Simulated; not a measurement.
Te2Mo

```cif
data_structure
_symmetry_space_group_name_H-M 'P 1'
_symmetry_Int_Tables_number 1
_cell_length_a 6.6420
_cell_length_b 6.6420
_cell_length_c 3.6275
_cell_angle_alpha 90.000
_cell_angle_beta 90.000
_cell_angle_gamma 90.000
_cell_volume 160.03
loop_
_atom_site_label
_atom_site_type_symbol
_atom_site_fract_x
_atom_site_fract_y
_atom_site_fract_z
_atom_site_occupancy
Mo1 Mo 0.00000 0.00000 0.00000 1
Mo2 Mo 0.50000 0.50000 0.50000 1
Te1 Te 0.28632 0.28632 0.00000 1
Te2 Te 0.21368 0.78632 0.50000 1
Te3 Te 0.78632 0.21368 0.50000 1
Te4 Te 0.71368 0.71368 0.00000 1
```

Space group P4₂/mnm; started from the rutile prototype, which need not be the ambient phase; computed without spin polarisation.

Method: DFT, r2SCAN, plane waves, PAW.

The density is the valence pseudo-density of a PAW calculation; it isn't the true density close to the nuclei.

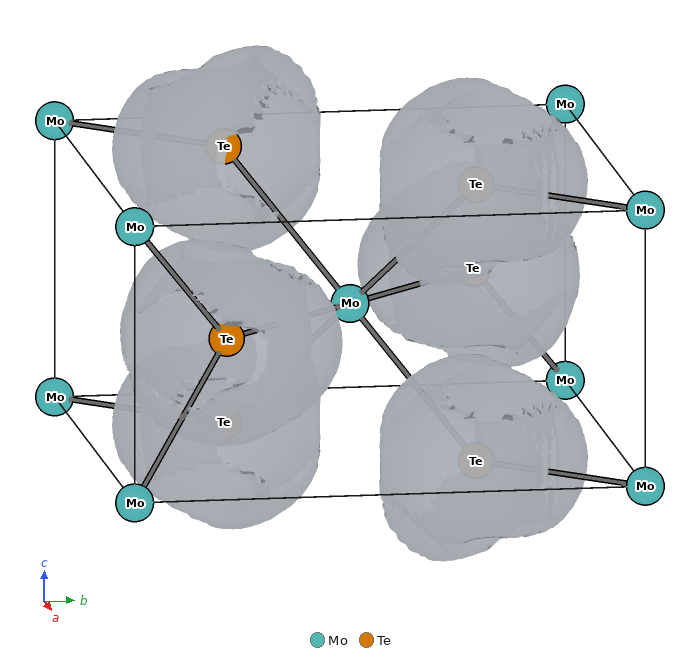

Figure 1. Isosurface of the electron localisation function at 0.6 (grey), seen at an oblique angle. Core shells and regions of very low density are left out. Sticks mark near contacts.

**What do the ELF domains correspond to?**

The surface consists of four regions wrapped around Te (the valence shell of each), counted in one cell of 6 atoms. Any copies at cell faces, edges or corners count once. Along the contacts the grid gives the following. Te–Mo (2.69 Å): the ELF is about 0.45 at the midpoint.

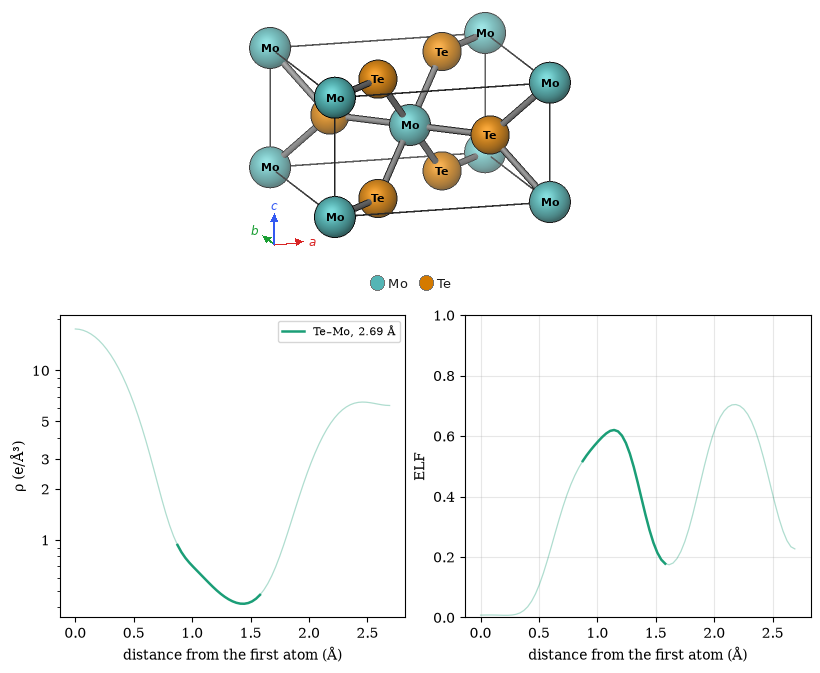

Figure 2. Valence electron density and ELF along straight lines between neighbouring atoms. Thin, pale parts lie inside the atomic spheres. The structure is drawn too.

**What can be read from the curves?**

Te–Mo (2.69 Å): ρ is about 0.43 e/Å³ halfway; the ELF is about 0.45 at the midpoint.

The r2SCAN relaxation behind this (6 atoms in its input) took 41 s on 2 threads of AMD EPYC 7R13 (Zen 3), with a peak memory of 0.98 GiB. Command: `dft run input.yaml --threads 2 --pin off --max-ram 29491MiB --backend cpu --events-out ev --progress --plain --runs-dir out`. The host was shared with other jobs. The program was a development build.
